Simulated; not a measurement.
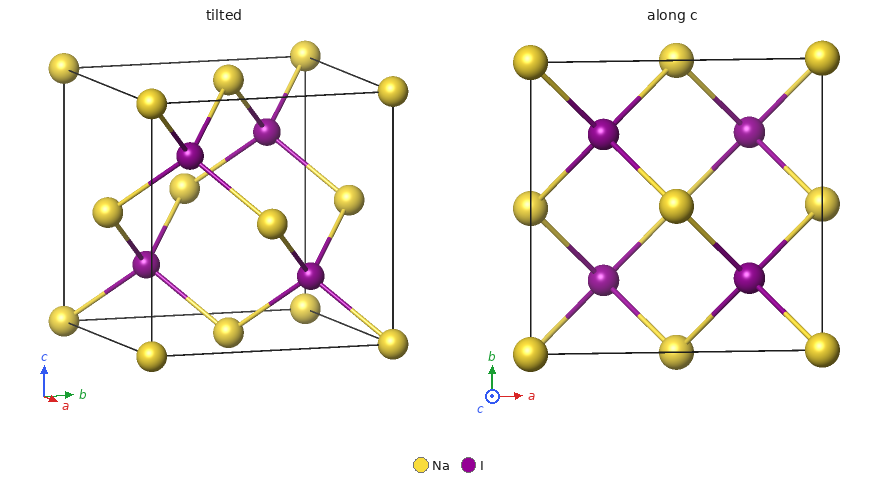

Drawn in the ball-and-stick manner and seen slightly off an axis and along the c axis. The drawn cell (a repeat of the simulation cell) is outlined; an atom on or near a face, edge or corner is repeated at each equivalent position.

NaI, a = 7.087 Å, b = 7.087 Å, c = 7.086 Å, α = 90.00°, β = 90.00°, γ = 89.14°. Strictly the space group is Imm2 (No. 44, within 0.01 Å). It is a distorted form of a face-centred cubic structure, space group F-43m (No. 216) within 0.25 Å: zinc blende (sphalerite type). The initial geometry was a structure type filled with these elements by a generator (whether the compound takes this form wasn't checked). The cell was then strained or its atoms displaced on purpose. It went into a calculation with the program.

This one geometry was computed with an electronic-structure code (DFT, plane waves, PAW) at three levels of theory: PBE, r2SCAN and HSE06. It was relaxed with r2SCAN and then strained.

### How does the band gap change with the level of theory?

PBE: a gap of 3.80 eV, direct; r2SCAN: a gap of 4.40 eV, direct; HSE06: a gap of 4.79 eV, direct.

### Collect the results in a table.

| level | cutoff (eV) | k-mesh of the run's cell | gap (eV) | pressure (GPa) |
| --- | --- | --- | --- | --- |
| PBE | 420 | 6×6×6 | 3.80 | 0.4 |
| r2SCAN | 500 | 6×6×6 | 4.40 | 0.0 |
| HSE06 | 420 | 4×4×4 | 4.79 | 0.2 |

Gaps are taken on the k-mesh, the band path or extra points of each run.

Wall-clock times with 2 atoms in the input: PBE single point, 2.3 s; r2SCAN single point, 4.6 s; HSE06 single point, 23 s. They ran on 4 threads of Arm Neoverse V2. Launch command: `dft run input.yaml --threads 4 --pin off --max-ram 4608MiB --backend cpu --events-out ev --progress --plain --runs-dir out`. This isn't a like-for-like benchmark. The hosts were shared, and the program was a development build.
